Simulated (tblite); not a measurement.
## SnO: single-point calculation

SnO (4 atoms in the cell), computed with GFN1-xTB tight binding on a periodic cluster of cells at the zone centre (tblite 0.8.0).

The structure was built on a prototype by a generator. The geometry comes from this level: r2SCAN.

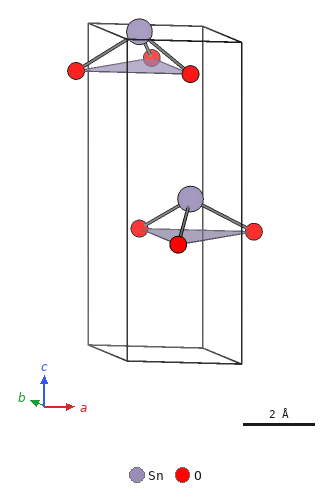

**Figure 1.** The structure as given in the input (polyhedral view of the cell of the calculation, seen slightly off an axis; polyhedra are completed across the faces of the cell).

**Input file**
```python
import json
from ase import Atoms
from ase.build import make_supercell
from ase.units import Bohr, GPa, Hartree
from tblite.interface import Calculator

atoms = Atoms(['Sn', 'Sn', 'O', 'O'],
              cell=[[3.298156, 0.0, -0.0], [-1.649078, 2.856287, 0.0], [-0.0, 0.0, 9.21637]],
              scaled_positions=[[0.333333, 0.666667, -0.006637], [0.666667, 0.333333, 0.493363], [0.333333, 0.666667, 0.381637], [0.666667, 0.333333, 0.881637]],
              pbc=True)
cluster = make_supercell(atoms, [[3, 0, 0], [0, 3, 0], [0, 0, 1]])
calc = Calculator('GFN1-xTB', cluster.numbers, cluster.positions / Bohr, lattice=cluster.cell[:] / Bohr, periodic=cluster.pbc)
calc.set('temperature', 0.02 / Hartree)
calc.set('max-iter', 150)
res = calc.singlepoint()
levels = res.get('orbital-energies') * Hartree
nv = round(res.get('orbital-occupations').sum() / 2)
cells = len(cluster) // len(atoms)
out = {'energy_per_cell': res.get('energy') * Hartree / cells, 'homo': levels[nv - 1], 'lumo': levels[nv],
       'stress': (-res.get('virial') * Hartree / cluster.get_volume() / GPa).tolist(), 'charges': res.get('charges')[:len(atoms)].tolist(), 'electrons': 2 * nv / cells}
json.dump(out, open('results.json', 'w'))
for key, value in out.items():
    print(key, value)
```

Machine: 1 thread of AMD EPYC (Zen 3), 24 GiB of memory available, shared host.

Launch command:
```bash
python run.py
```

**The program's output**
```
------------------------------------------------------------
  cycle        total energy    energy error   density error
------------------------------------------------------------
      1     -126.9799733647  -1.2685053E+02   9.7444287E-01
      2     -131.2836488512  -4.3036755E+00   1.8974194E-01
      3     -131.3028692038  -1.9220353E-02   1.2772557E-01
      4     -131.3020501957   8.1900814E-04   2.6242284E-02
      5     -131.3009607356   1.0894600E-03   2.8903627E-02
      6     -131.3073636214  -6.4028857E-03   3.9368988E-03
      7     -131.3074809879  -1.1736655E-04   2.2502984E-04
      8     -131.3074813819  -3.9393220E-07   5.6509450E-06
------------------------------------------------------------

 total:                                   0.705 sec
energy_per_cell -397.0065070855178
homo -13.704838139706114
lumo -10.009283431440013
stress [[-4.6774018179723775, -0.0003131635110762752, -4.688274436300565e-06], [-0.0003131635110763134, -4.677767207959844, 2.7067762147589313e-06], [-4.688274436297855e-06, 2.7067762147086692e-06, -2.9442283244878196]]
charges [0.5755175149798498, 0.5755173602075793, -0.5755167857923595, -0.5755170572378299]
electrons 20.0
```

**Key numbers**

```csv
quantity,value
outcome,converged
space group (tolerance 0.01 Å),P6₃mc (186)
electrons treated,20
total energy,−397.0065 eV
band gap,3.70 eV
pressure,−4.10 GPa
wall time,1.3 s
peak memory,0.098 GiB
```
